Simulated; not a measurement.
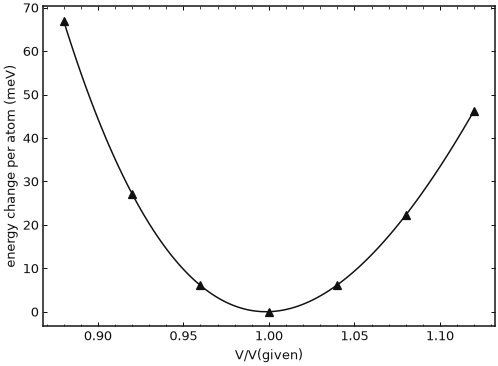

The picture above shows the energy change per atom against V/V(given).

Calculation: plane-wave DFT, scalar-relativistic PAW made under PBE with cores redone for the functional, no dispersion; the given relaxed cell is scaled uniformly, energy at zero smearing counts from the unscaled cell, pressure at the given Fermi-Dirac smearing is positive in compression. Level: PBE, no spin polarisation.

Question: For which of these solids was it computed?
A. Ca, Im-3m (No. 229), 42.1 Å³/atom
B. Cs, P6_3/mmc (No. 194), 116.8 Å³/atom
C. Si, P6_3/mmc (No. 194), 14.4 Å³/atom

Answer: C, Si: energy change per atom from 0.00 meV to 66.98 meV, V0 14.41 Å³/atom, B0 84.9 GPa. The others give: Ca, energy change per atom from 0.00 meV to 36.78 meV, V0 42.14 Å³/atom, B0 16.6 GPa; Cs, energy change per atom from 0.00 meV to 14.02 meV, V0 117.7 Å³/atom, B0 1.96 GPa.

Time and hardware: 21 timed runs behind this (PBE equation of state) needed 4.8 to 8.9 s of wall time each (median 5.9 s), on one thread (processor not recorded). The program was a development build.
